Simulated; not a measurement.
Ru (Fd-3m, No. 227): the end point of a relaxation with DFT, revPBE, plane waves (420 eV) with PAW, scalar-relativistic; the starting structure was generated, so it need not be a known form of this composition.

```cif
data_structure
_symmetry_space_group_name_H-M 'Fd-3m:1'
_symmetry_Int_Tables_number 227
_cell_length_a 5.4783
_cell_length_b 5.4783
_cell_length_c 5.4783
_cell_angle_alpha 90.000
_cell_angle_beta 90.000
_cell_angle_gamma 90.000
_cell_volume 164.41
loop_
_atom_site_label
_atom_site_type_symbol
_atom_site_symmetry_multiplicity
_atom_site_Wyckoff_symbol
_atom_site_fract_x
_atom_site_fract_y
_atom_site_fract_z
_atom_site_occupancy
Ru1 Ru 8 b 0.25000 0.25000 0.75000 1
```

> What will a map of the projected electrostatic potential along [001] show? Computed as the sum of neutral-atom potentials (tabulated electron scattering factors, B = 0.5 Å²) projected along the beam and smoothed by 0.25 Å; brighter is more positive. The display is stretched by a gamma of 0.7; percentages refer to the linear signal.

The columns repeat on a square net with a repeat of 1.94 Å (plane group p4mm). All columns are alike (Ru). The shortest distance between visible columns is 1.94 Å in projection. Along the beam the structure repeats every 5.48 Å (by the cell; the image doesn't show it).

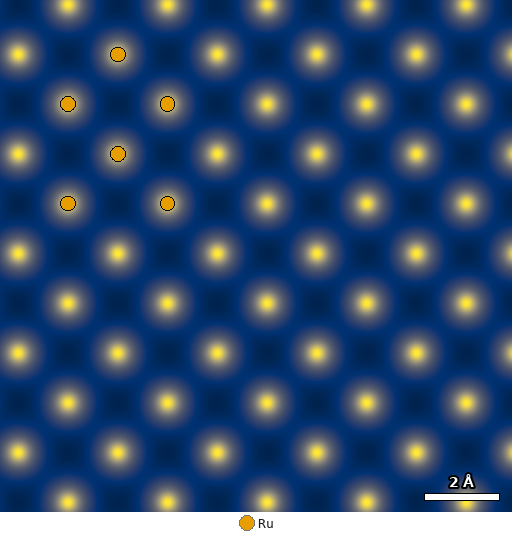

The simulated image, with the columns of the model marked in one corner.

> What mean inner potential do neutral atoms give for this crystal?

About 22 V (the sum of the forward scattering factors over the cell volume; bonding usually lowers the true value).

Cost: the revPBE relaxation behind this (2 atoms in its input) took 5.3 s (wall time) on 2 threads of Arm Neoverse V1. The host was shared, and the program was a development build.
